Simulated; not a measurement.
# Nudged elastic band, with input and output: Si (part 3 of 3)

The same run, continued: Si (defect cell, 17 atoms in the cell); DFT PBEsol, scalar-relativistic, plane waves, PAW, PAW set soft_1, no spin polarisation; cutoff 420 eV, 2×2×2 k-mesh, Fermi–Dirac smearing of 0.05 eV. It belongs to a series of runs on one base structure; here: band between the two ends.

Geometry of the input (Å; fractional positions):
```
0.0000  5.4300  5.4300
5.4300  0.0000  5.4300
5.4300  5.4300  0.0000
Si 0.0039  -0.0036  -0.0036
Si 0.1326  0.1222  0.1224
Si 0.0038  -0.0033  0.5028
Si 0.1254  0.1265  0.6239
Si 0.0037  0.5026  -0.0032
Si 0.1254  0.6238  0.1264
Si 0.0005  0.4998  0.4998
Si 0.1252  0.6241  0.6242
Si 0.5010  -0.0007  -0.0004
Si 0.6236  0.1224  0.1224
Si 0.4977  -0.0031  0.5026
Si 0.6234  0.1227  0.6312
Si 0.4976  0.5025  -0.0031
Si 0.6235  0.6308  0.1229
Si 0.4975  0.5028  0.5029
Si 0.6269  0.6243  0.6243
Si 0.7513  0.2493  0.2495
```

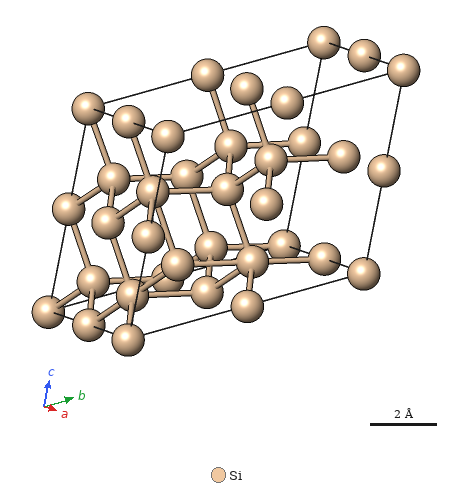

Figure 1. The input geometry (ball-and-stick view of the cell of the calculation, seen slightly off an axis). An atom can appear more than once, as a periodic image.

**Output, continued**
```
--- NEB band (9 images, 6 band iterations, 474 SCF iterations) ---
  forward barrier  = 0.304918 eV
  backward barrier = 0.304782 eV
  lagrangian_above_aufbau_ev (what the smearing adds, to first order; not taken off the barriers): saddle image -0.016607 eV, end points -0.029379 and -0.029443 eV
  climbing image's point = a first-order saddle point (lowest curvatures found: -0.39 and 0.54 eV/Å²)
  energies are F+E_penalty+E_count in eV, relative to image 0
  image     s (Å)  Δ vs image 0  max|band force component| (eV/Å)
      0    0.0000      0.000000                                 —
      1    0.6223      0.122657                          2.385e-2
      2    0.9794      0.269482                          3.202e-2
      3    1.3251      0.282127                          1.030e-2
  *   4    1.6497      0.304918                          5.325e-3
      5    1.9750      0.281764                          1.260e-2
      6    2.3216      0.269933                          4.218e-2
      7    2.6791      0.122452                          2.318e-2
      8    3.3034      0.000136                                 —
  saddle-point geometry (image 4):
  cell:  # Å, volume = 320.2060 Å³
    - [0.0, 5.43, 5.43]
    - [5.43, 0.0, 5.43]
    - [5.43, 5.43, 0.0]
  atoms:
    - { symbol: Si, position: [-0.010702280848004203, -0.001520372210938147, -0.002021636118196079] }
    - { symbol: Si, position: [0.06261857184300937, 0.14601900747730598, 0.1456675194200329] }
    - { symbol: Si, position: [-0.010633452146018112, -0.0015578539285275132, 0.5142109352847071] }
    - { symbol: Si, position: [0.13637780852540632, 0.11070431845146905, 0.6264560174294997] }
    - { symbol: Si, position: [-0.010651903953530995, 0.5145646901406892, -0.0019772776268552894] }
    - { symbol: Si, position: [0.13620719044441051, 0.6269584007168225, 0.11030051920128353] }
    - { symbol: Si, position: [0.06300543303420925, 0.4792538661530633, 0.47883758621164807] }
    - { symbol: Si, position: [0.13623147751283293, 0.6269175892042219, 0.6264876823204168] }
    - { symbol: Si, position: [0.4413273689045585, 0.01952074706273768, 0.019516845941676048] }
    - { symbol: Si, position: [0.6170737438554348, 0.11551217976016714, 0.1152478047171962] }
    - { symbol: Si, position: [0.5085962679606294, -0.027261632435389233, 0.5092984418595644] }
    - { symbol: Si, position: [0.6171375918731183, 0.11540393699207913, 0.6520909027411327] }
    - { symbol: Si, position: [0.5084494825340016, 0.5094905447833356, -0.027505526168272953] }
    - { symbol: Si, position: [0.6170849661520919, 0.6520383853062659, 0.11532572638349758] }
    - { symbol: Si, position: [0.5084890868019575, 0.5093846499222997, 0.509393099994134] }
    - { symbol: Si, position: [0.6843122909311024, 0.6052678223616548, 0.6051060251800721] }
    - { symbol: Si, position: [0.5626209915747922, 0.31251296524274363, 0.31236515822846345] }
```

**The last band as extended XYZ (Å, eV, eV/Å)**
```
17
Lattice="0.0000 5.4300 5.4300 5.4300 0.0000 5.4300 5.4300 5.4300 0.0000" Properties=species:S:1:pos:R:3:forces:R:3 image=0 energy=-10561.65120
Si   -0.0392    0.0019    0.0018    0.0098   0.0031   0.0007
Si    1.3281    1.3843    1.3834   -0.0025   0.0011   0.0004
Si    2.7119    2.7505    0.0023   -0.0065  -0.0059  -0.0005
Si    4.0742    4.0684    1.3675    0.0140  -0.0084  -0.0086
Si    2.7116    0.0028    2.7493   -0.0059   0.0012  -0.0051
Si    4.0738    1.3673    4.0679    0.0161  -0.0089  -0.0080
Si    5.4281    2.7165    2.7165    0.0017  -0.0010  -0.0006
Si    6.7781    4.0696    4.0687    0.0096  -0.0152  -0.0126
Si   -0.0060    2.7182    2.7164    0.0006   0.0008   0.0014
Si    1.3290    4.0505    4.0504   -0.0058   0.0032   0.0024
Si    2.7121    5.4313    2.6854   -0.0093   0.0075   0.0043
Si    4.0934    6.8125    4.0516    0.0007   0.0095  -0.0033
Si    2.7118    2.6852    5.4308   -0.0086   0.0062   0.0059
Si    4.0925    4.0525    6.8108    0.0042  -0.0060   0.0119
Si    5.4607    5.4321    5.4313   -0.0110   0.0054   0.0046
Si    6.7802    6.7944    6.7942   -0.0047   0.0101   0.0125
Si    2.7084    5.4342    5.4327   -0.0025  -0.0027  -0.0055
17
Lattice="0.0000 5.4300 5.4300 5.4300 0.0000 5.4300 5.4300 5.4300 0.0000" Properties=species:S:1:pos:R:3:forces:R:3 image=1 energy=-10561.52854
Si   -0.0534   -0.0325   -0.0283    0.0278   0.0048   0.0009
Si    1.4876    1.2258    1.2224   -0.0754   0.0731   0.0796
Si    2.7475    2.7648   -0.0289   -0.0043  -0.0273   0.0044
Si    4.0217    4.1211    1.3780    0.0228  -0.0194  -0.0175
Si    2.7472   -0.0328    2.7567   -0.0025   0.0066  -0.0264
Si    4.0201    1.3704    4.1209    0.0216  -0.0222  -0.0210
Si    5.3294    2.8158    2.8201    0.0515  -0.0569  -0.0575
Si    6.7754    4.1234    4.1216    0.0225  -0.0208  -0.0238
Si    0.1420    2.5701    2.5620   -0.0585   0.0600   0.0586
Si    1.2622    3.9966    4.0088    0.0820   0.0293   0.0046
Si    2.6555    5.4884    2.6829    0.0253  -0.0266  -0.0149
Si    4.1486    6.8781    4.0103   -0.0333  -0.0811  -0.0002
Si    2.6541    2.6758    5.4893    0.0290  -0.0150  -0.0312
Si    4.1414    4.0057    6.8637   -0.0240   0.0155  -0.0677
Si    5.4700    5.4899    5.4891    0.0149  -0.0277  -0.0281
Si    6.6808    6.8937    6.8971    0.0542  -0.0523  -0.0474
Si    2.9011    5.2395    5.2258   -0.1536   0.1600   0.1876
17
Lattice="0.0000 5.4300 5.4300 5.4300 0.0000 5.4300 5.4300 5.4300 0.0000" Properties=species:S:1:pos:R:3:forces:R:3 image=2 energy=-10561.38172
Si   -0.0651   -0.0491   -0.0434   -0.0036  -0.0001  -0.0069
Si    1.5772    1.1360    1.1339   -0.0219   0.0232   0.0261
Si    2.7647    2.7763   -0.0438   -0.0009   0.0038  -0.0065
Si    4.0082    4.1350    1.3849    0.0122  -0.0140  -0.0014
Si    2.7640   -0.0489    2.7694    0.0076  -0.0081  -0.0006
Si    4.0069    1.3782    4.1359    0.0078  -0.0093  -0.0201
Si    5.2930    2.8518    2.8551    0.0398  -0.0405  -0.0344
Si    6.7677    4.1369    4.1365    0.0117  -0.0091  -0.0200
Si    0.2088    2.5045    2.4982   -0.0166   0.0146   0.0096
Si    1.2071    3.9695    3.9894    0.0060   0.0128  -0.0039
Si    2.6380    5.5068    2.6844    0.0170  -0.0186   0.0353
Si    4.1773    6.9321    3.9914   -0.0161  -0.0051  -0.0056
Si    2.6359    2.6797    5.5094    0.0298   0.0305  -0.0300
Si    4.1664    3.9828    6.9135   -0.0115   0.0067   0.0095
Si    5.4654    5.5089    5.5092   -0.0280  -0.0323  -0.0305
Si    6.6454    6.9287    6.9308    0.0340  -0.0321  -0.0207
Si    3.0521    5.0862    5.0671   -0.0676   0.0775   0.1002
17
Lattice="0.0000 5.4300 5.4300 5.4300 0.0000 5.4300 5.4300 5.4300 0.0000" Properties=species:S:1:pos:R:3:forces:R:3 image=3 energy=-10561.36907
Si   -0.0574   -0.0616   -0.0597   -0.0074  -0.0037  -0.0017
Si    1.6279    1.0868    1.0895    0.0208  -0.0230  -0.0285
Si    2.7760    2.7723   -0.0597    0.0032   0.0070  -0.0007
Si    3.9983    4.1463    1.3737   -0.0029   0.0042   0.0002
Si    2.7760   -0.0617    2.7751    0.0057  -0.0051   0.0024
Si    3.9986    1.3720    4.1484   -0.0044   0.0014   0.0028
Si    5.2453    2.8994    2.9012    0.0129  -0.0149  -0.0175
Si    6.7722    4.1462    4.1487   -0.0018   0.0048   0.0020
Si    0.2407    2.4736    2.4726    0.0218  -0.0189  -0.0187
Si    1.1981    3.9689    3.9704   -0.0169  -0.0035  -0.0070
Si    2.6252    5.5198    2.6661    0.0053  -0.0079   0.0250
Si    4.1749    6.9470    3.9700    0.0029   0.0135  -0.0045
Si    2.6248    2.6660    5.5199    0.0094   0.0269  -0.0097
Si    4.1735    3.9697    6.9453    0.0041  -0.0025   0.0196
Si    5.4769    5.5195    5.5194   -0.0240  -0.0092  -0.0074
Si    6.6026    6.9709    6.9709    0.0269  -0.0264  -0.0213
Si    3.2418    4.9021    4.9004   -0.0557   0.0574   0.0652
17
Lattice="0.0000 5.4300 5.4300 5.4300 0.0000 5.4300 5.4300 5.4300 0.0000" Properties=species:S:1:pos:R:3:forces:R:3 image=4 energy=-10561.34628
Si   -0.0192   -0.0691   -0.0664   -0.0007   0.0005  -0.0005
Si    1.5839    1.1310    1.1329   -0.0021   0.0014   0.0013
Si    2.7837    2.7344   -0.0662   -0.0008  -0.0001  -0.0012
Si    4.0028    4.1422    1.3417    0.0001  -0.0002  -0.0024
Si    2.7833   -0.0686    2.7362    0.0006  -0.0014  -0.0011
Si    4.0033    1.3385    4.1440   -0.0020  -0.0001  -0.0003
Si    5.2024    2.9422    2.9445   -0.0001   0.0000  -0.0009
Si    6.8060    4.1416    4.1439   -0.0003   0.0021   0.0001
Si    0.2120    2.5024    2.5024    0.0006   0.0008  -0.0002
Si    1.2530    3.9765    3.9779    0.0032   0.0004   0.0001
Si    2.6175    5.5272    2.6136   -0.0008   0.0001   0.0009
Si    4.1675    6.8919    3.9777   -0.0010  -0.0054   0.0021
Si    2.6172    2.6115    5.5274    0.0031   0.0050  -0.0014
Si    4.1668    3.9770    6.8913    0.0015  -0.0002   0.0015
Si    5.5320    5.5271    5.5271   -0.0014  -0.0022   0.0002
Si    6.5723    7.0015    7.0024    0.0004  -0.0009   0.0017
Si    3.3931    4.7512    4.7520   -0.0006   0.0002   0.0001
17
Lattice="0.0000 5.4300 5.4300 5.4300 0.0000 5.4300 5.4300 5.4300 0.0000" Properties=species:S:1:pos:R:3:forces:R:3 image=5 energy=-10561.36944
Si    0.0129   -0.0740   -0.0713    0.0160  -0.0043   0.0008
Si    1.5439    1.1712    1.1746   -0.0300   0.0286   0.0177
Si    2.7891    2.7023   -0.0710    0.0039  -0.0168  -0.0002
Si    4.0101    4.1351    1.3041   -0.0038   0.0050  -0.0088
Si    2.7899   -0.0745    2.7041    0.0007  -0.0018  -0.0180
Si    4.0099    1.2998    4.1372   -0.0014  -0.0041   0.0088
Si    5.1565    2.9890    2.9928   -0.0246   0.0213   0.0109
Si    6.8458    4.1353    4.1372    0.0019   0.0042   0.0107
Si    0.1824    2.5320    2.5319   -0.0150   0.0171   0.0198
Si    1.3069    3.9835    3.9852    0.0222   0.0057   0.0098
Si    2.6100    5.5344    2.5599   -0.0148   0.0155  -0.0259
Si    4.1607    6.8378    3.9849   -0.0063  -0.0255   0.0116
Si    2.6090    2.5556    5.5349   -0.0098  -0.0098   0.0117
Si    4.1601    3.9837    6.8368   -0.0030   0.0051  -0.0240
Si    5.5881    5.5353    5.5346    0.0126   0.0098   0.0118
Si    6.5414    7.0326    7.0345   -0.0094   0.0087   0.0142
Si    3.5432    4.6010    4.6022    0.0608  -0.0587  -0.0508
17
Lattice="0.0000 5.4300 5.4300 5.4300 0.0000 5.4300 5.4300 5.4300 0.0000" Properties=species:S:1:pos:R:3:forces:R:3 image=6 energy=-10561.38127
Si    0.0237   -0.0618   -0.0612   -0.0002   0.0165   0.0103
Si    1.4967    1.2194    1.2239   -0.0382   0.0409   0.0437
Si    2.7767    2.6939   -0.0617   -0.0185   0.0024   0.0089
Si    4.0267    4.1203    1.2957   -0.0059   0.0035  -0.0036
Si    2.7780   -0.0634    2.7015   -0.0164   0.0128   0.0079
Si    4.0259    1.3010    4.1271   -0.0072  -0.0044   0.0006
Si    5.2064    2.9375    2.9377    0.0217  -0.0209  -0.0172
Si    6.8410    4.1208    4.1269    0.0032   0.0075   0.0033
Si    0.1422    2.5734    2.5763   -0.0203   0.0240   0.0277
Si    1.3232    3.9944    3.9993    0.0325   0.0264   0.0227
Si    2.6255    5.5272    2.5683   -0.0040  -0.0021  -0.0002
Si    4.1514    6.8235    3.9985   -0.0304  -0.0321   0.0278
Si    2.6320    2.5795    5.5376   -0.0034   0.0028  -0.0137
Si    4.1509    3.9939    6.8288   -0.0345   0.0356  -0.0271
Si    5.5581    5.5161    5.5334    0.0004  -0.0012  -0.0125
Si    6.5720    7.0003    7.0004    0.0135  -0.0151  -0.0198
Si    3.7116    4.4256    4.4107    0.1075  -0.0966  -0.0587
17
Lattice="0.0000 5.4300 5.4300 5.4300 0.0000 5.4300 5.4300 5.4300 0.0000" Properties=species:S:1:pos:R:3:forces:R:3 image=7 energy=-10561.52875
Si    0.0175   -0.0478   -0.0470   -0.0159   0.0217   0.0264
Si    1.4616    1.2552    1.2617   -0.0571   0.0578   0.0508
Si    2.7629    2.7007   -0.0475   -0.0220   0.0172   0.0257
Si    4.0428    4.1042    1.3086    0.0008  -0.0028   0.0259
Si    2.7643   -0.0497    2.7098   -0.0255   0.0244   0.0184
Si    4.0418    1.3122    4.1107    0.0055   0.0234  -0.0034
Si    5.2955    2.8484    2.8498    0.0771  -0.0750  -0.0777
Si    6.8298    4.1050    4.1106   -0.0226  -0.0066  -0.0025
Si    0.1087    2.6079    2.6129   -0.0472   0.0486   0.0528
Si    1.3225    4.0140    4.0176   -0.0122   0.0314   0.0257
Si    2.6471    5.5032    2.6236    0.0080  -0.0179   0.0785
Si    4.1316    6.8255    4.0171   -0.0336   0.0124   0.0274
Si    2.6522    2.6312    5.5104    0.0001   0.0753  -0.0313
Si    4.1314    4.0135    6.8341   -0.0293   0.0289   0.0131
Si    5.5082    5.4947    5.5073   -0.0710  -0.0066  -0.0281
Si    6.6359    6.9359    6.9333    0.0600  -0.0605  -0.0597
Si    3.8703    4.2690    4.2605    0.1848  -0.1717  -0.1421
17
Lattice="0.0000 5.4300 5.4300 5.4300 0.0000 5.4300 5.4300 5.4300 0.0000" Properties=species:S:1:pos:R:3:forces:R:3 image=8 energy=-10561.65106
Si    0.0052    0.0045    0.0052    0.0118   0.0140   0.0120
Si    1.3563    1.3587    1.3563    0.0026  -0.0022   0.0024
Si    2.7107    2.7097    0.0053   -0.0135  -0.0121   0.0119
Si    4.0756    4.0694    1.3245   -0.0029   0.0031   0.0190
Si    2.7086    0.0067    2.7085   -0.0109   0.0112  -0.0110
Si    4.0725    1.3235    4.0722    0.0018   0.0073   0.0022
Si    5.4571    2.6884    2.6908   -0.0015   0.0022   0.0028
Si    6.8221    4.0728    4.0725   -0.0081  -0.0022   0.0016
Si    0.0053    2.7098    2.7106    0.0117  -0.0122  -0.0137
Si    1.3244    4.0695    4.0755    0.0198   0.0029  -0.0028
Si    2.6982    5.4469    2.6982   -0.0180   0.0182  -0.0181
Si    4.0758    6.8204    4.0757   -0.0032  -0.0178  -0.0033
Si    2.6910    2.6886    5.4567    0.0025   0.0017  -0.0013
Si    4.0726    4.0729    6.8218    0.0014  -0.0025  -0.0078
Si    5.4574    5.4545    5.4572   -0.0021  -0.0033  -0.0024
Si    6.7943    6.7816    6.7939    0.0060  -0.0050   0.0056
Si    4.0792    4.0668    4.0788    0.0027  -0.0032   0.0029
```

**Key numbers**

| quantity | value |
| --- | --- |
| outcome | converged |
| highest image above the start | 0.305 eV |
| highest image above the end | 0.305 eV |
| electrons treated | 68 |
| hardware | 1 thread of Arm Neoverse V2, 24 GiB of memory available, shared host |
| wall time | 7.7 min |
| peak memory | 0.9 GiB |

**Remarks**

Warnings of the run: the PAW datasets were made with another functional. The k-point mesh may be coarse for a cell of this size, so the results may not be converged.
